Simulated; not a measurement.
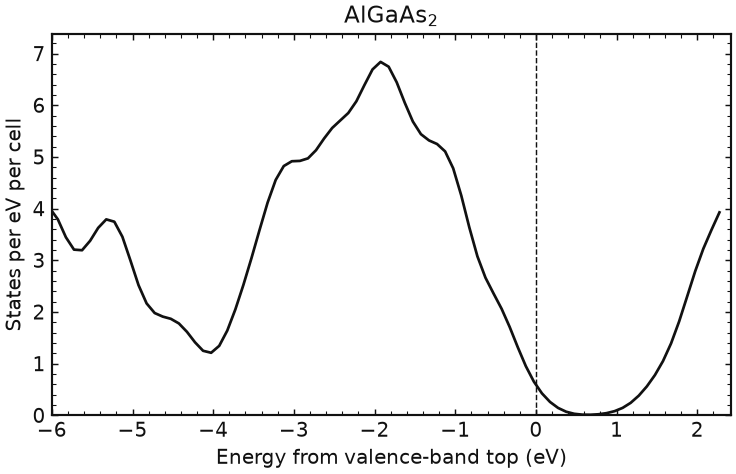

Density of states of AlGaAs2 (ordered alloy on zincblende lattice), space group P-4m2 (No. 115), 8 atoms in the cell, relaxed with r2SCAN (a = 4.015 Å, c = 11.326 Å (tetragonal axes)). Computed with an electronic-structure code: PBE, built-in PAW set, no spin polarisation, no spin-orbit coupling, 6×6×2 k mesh, 420 eV cutoff, Fermi-Dirac smearing of 0.02 eV. Energies are counted from the top of the valence band. The DOS curve is built from the levels of the k mesh with Gaussians 0.55 eV wide, which also blur the band edges; ripples of that width can come from the mesh.

There is a gap; over the k points computed it is 1.13 eV (direct to within 0.02 eV). Within the window shown, the tallest peak of the filled states lies 1.9 eV under the valence-band top, at about 6.8 states per eV and cell.

Spin-orbit coupling is left out, which matters for As. LDA, GGA and most meta-GGA functionals understate gaps. The cell was built by a generator and needn't be a form met in nature.

Time and hardware: the PBE band structure behind this (8 atoms in its input) took 16 s of wall time on 4 threads of Arm Neoverse V2. Launch command: `dft run input.yaml --threads 4 --pin off --max-ram 6451MiB --backend cpu --events-out ev --progress --plain --runs-dir out`. The host was shared, and the program was a development build.
